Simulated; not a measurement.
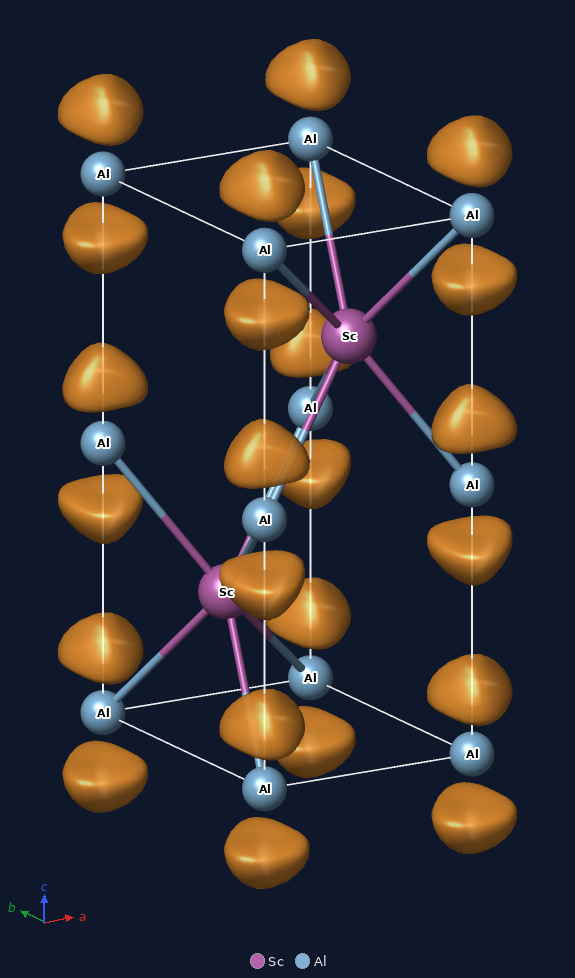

The picture shows: ScAl. Isosurface of the electron localisation function at 0.8 (orange), seen at an oblique angle. Only the valence region is drawn (cores and ρ < 0.01 e/Å³ removed). Sticks mark near contacts.

Space group P6₃/mmc; a structure generated by program, which may or may not match a known phase.

Level of theory: DFT PBE, scalar-relativistic, plane waves, PAW.

In a PAW calculation such maps are meaningful between the atoms, not at the nuclei.

```xyz
4
Lattice="3.2066 0.0000 0.0000 -1.6033 2.7770 0.0000 0.0000 0.0000 9.2846" Properties=species:S:1:pos:R:3 pbc="T T T"
Sc    0.0000    1.8514    2.3212
Sc    1.6033    0.9257    6.9635
Al    0.0000    0.0000    0.0000
Al    0.0000    0.0000    4.6423
```

Question: What do the ELF domains correspond to?

Answer: The surface consists of four pockets between the atoms, centred on no nucleus (multi-centre or interstitial), counted in one cell of 4 atoms. Any copies at cell faces, edges or corners count once.

Values along the shortest contacts:
Sc–Al (2.97 Å): the ELF peaks at about 0.75 in the valence shell of Al, 1.1 Å from its nucleus, and is about 0.40 at the midpoint. Sc–Sc (3.21 Å): the ELF is about 0.20 at the midpoint; no localised pair shows between them.

Question: Does the calculation give a band gap?

Answer: It has no gap at the Fermi level at this level of theory.

Run time: the PBE cell relaxation behind this (4 atoms in its input) took 91 s of wall time on one thread of Intel Xeon Platinum 8259CL (Skylake/Cascade Lake), with a peak memory of 0.56 GiB. The command was `dft run input.yaml --threads 1 --pin off --max-ram 2560MiB --backend cpu --events-out ev --progress --plain --runs-dir out`. The host was shared, and the program was a development build.
